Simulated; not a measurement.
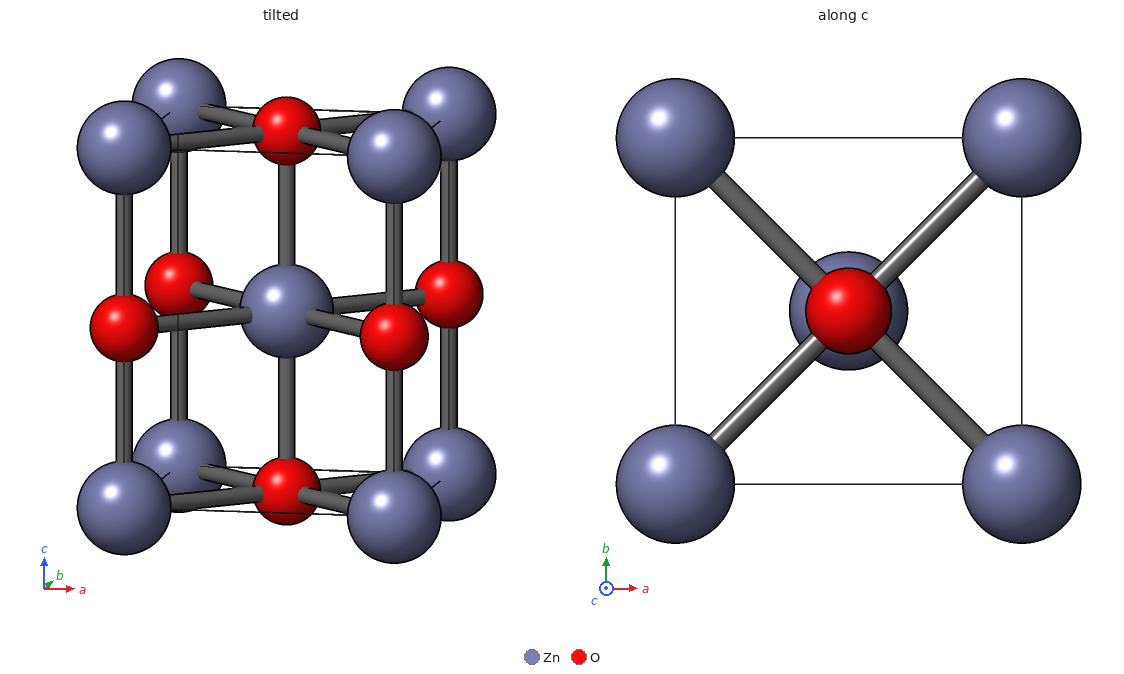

We look at a ball-and-stick model of the crystal slightly off an axis and along the c axis. The edges of the conventional unit cell are marked.

ZnO, space group I4/mmm (No. 139), a = 3.114 Å, b = 3.114 Å, c = 4.119 Å, α = 90.00°, β = 90.00°, γ = 90.00°. It goes back to a structure type filled with these elements by a generator (whether the compound takes this form wasn't checked). The cell was then strained or its atoms displaced on purpose. A calculation with the program used it as input.

This one geometry was computed with an electronic-structure code (DFT, plane waves, PAW) at three levels of theory: PBE, HSE06 and r2SCAN. It was relaxed with r2SCAN and then strained.

> Which level gives the highest pressure at this volume, and what does that say about its equilibrium volume?

Highest: PBE (4.0 GPa), which points to the largest equilibrium volume. Lowest, with the smallest volume: r2SCAN (-3.7 GPa). Levels within 0.5 GPa of each other can't be told apart.

> How does the band gap change with the level of theory?

PBE: a gap of 0.69 eV, indirect; r2SCAN: a gap of 1.29 eV, indirect; HSE06: a gap of 2.44 eV, indirect.

> Collect the results in a table.

| level | cutoff (eV) | k-mesh of the run's cell | gap (eV) | pressure (GPa) |
| --- | --- | --- | --- | --- |
| PBE | 420 | 10×10×10 | 0.69 | 4.0 |
| HSE06 | 420 | 8×8×8 | 2.44 | -2.8 |
| r2SCAN | 500 | 10×10×10 | 1.29 | -3.7 |

Gaps are taken on the k-mesh, the band path or extra points of each run.

Wall-clock times with 2 atoms in the input: PBE single point, 0.58 s; r2SCAN single point, 1.3 s; HSE06 single point, 21 s. They ran on 4 threads (processor not recorded). Each time covers all that its run computed. The program was a development build.
